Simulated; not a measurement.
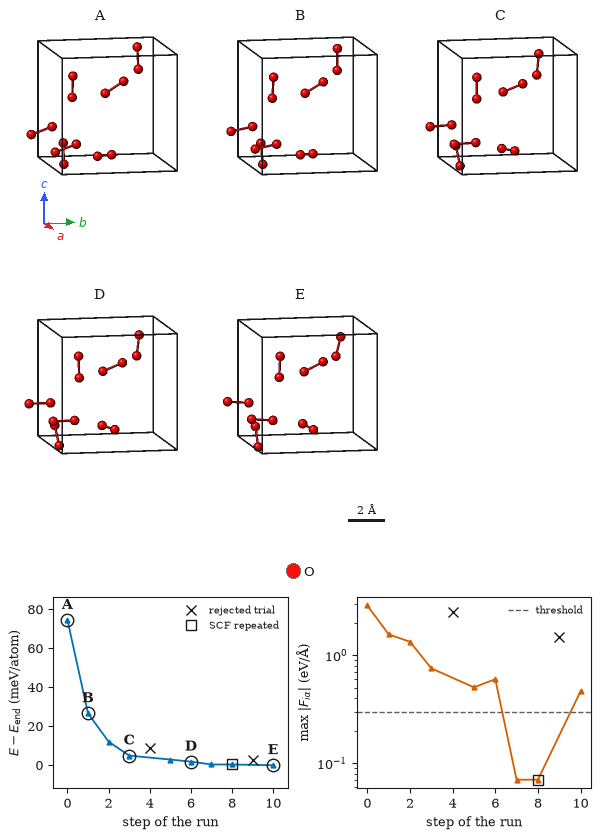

Frames of a relaxation of an amorphous cell of composition O, marked on the history of the run. The picture is a ball-and-stick view of the cell of the calculation, seen slightly off an axis.

The cell holds 6 O2. The run prepares the start of a later molecular dynamics calculation, from a guessed geometry.

Method: DFT r2SCAN, scalar-relativistic, plane waves, PAW. (plane-wave cutoff 500 eV; k-point mesh 1 × 1 × 1; occupations fermi dirac; smearing width 0.05 eV; collinear spin; atoms relaxed in a fixed cell; force threshold 0.3 eV/Å; at most 15 steps)

> Describe the path.

The run was cut off at its time limit before the relaxation converged, so the last structure is only a point on the way. After 7 accepted moves (10 points after the start) the energy has fallen by 74.6 meV per atom. The largest force component goes from 2.9 to 0.47 eV/Å. The line search rejected the trial steps at points 4, 9 of the run, counted from 0. 1 step only repeated the SCF at the same geometry. The forces were under the threshold at step 7 (counted from 0), but the run went on from there. The atom that moves furthest is an O atom (0.87 Å along [1 −1 2]). The cell stays as it was. Some distances before and after: O–O 1.246 → 1.207 Å. Cost: 9.6 min on 1 thread of Arm Neoverse V1, with other jobs on the host, peak memory 0.84 GiB. From step 0 to 1: O atoms move most (0.19 Å), energy −48.0 meV per atom. From step 1 to 3: an O atom moves most (0.36 Å), energy −21.7 meV per atom. From step 3 to 6: an O atom moves most (0.19 Å), energy −3.1 meV per atom. From step 6 to 10: an O atom moves most (0.23 Å), energy −1.8 meV per atom.

```
step  E − E(0), meV/atom  largest force component, eV/Å                         note
   0                0.00                         2.9057                             
   1              -47.95                         1.5696                             
   2              -62.44                         1.3382                             
   3              -69.64                         0.7598                             
   4              -65.55                         2.5214                     rejected
   5              -71.66                         0.5061                             
   6              -72.75                         0.6027                             
   7              -74.20                         0.0704                             
   8              -74.20                         0.0706  same geometry, SCF repeated
   9              -72.00                         1.4936                     rejected
  10              -74.58                         0.4663
```

Limits of the set-up: the periodic images lie only 6.6 Å apart, so the values are limited by the cell's size.
